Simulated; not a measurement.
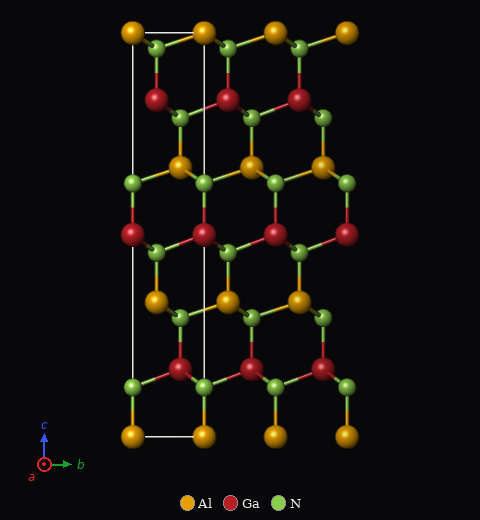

Projection along an edge of the hexagonal mesh, stacking direction c upwards. Every atom sits on one of the three columns of the mesh; call them A, B, C in the order in which they first turn up. The sequence starts with the first layer at or above the cell's origin.

AlGaN2: the input geometry of an electronic-structure calculation (not necessarily at equilibrium); the starting structure was generated, so it need not be a known form of this composition.

Q: Read off the stacking sequence over one period.

A: Al(A) – N(A) – Ga(B) – N(B) – Al(C) – N(C) – Ga(A) – N(A) – Al(B) – N(B) – Ga(C) – N(C) (twelve layers in 15.36 Å).

Q: How are the N layers alone stacked?

A: N layers alone: ABCABC, the cubic close-packed type.

Q: Which positions between or in the N layers do the other atoms fill?

A: Ga: three tetrahedral sites; Al: three tetrahedral sites in each hexagonal cell.

Time and hardware: the PBEsol single point behind this (4 atoms in its input) took 2.2 s of wall time on 4 threads (processor not recorded). The program was a development build.
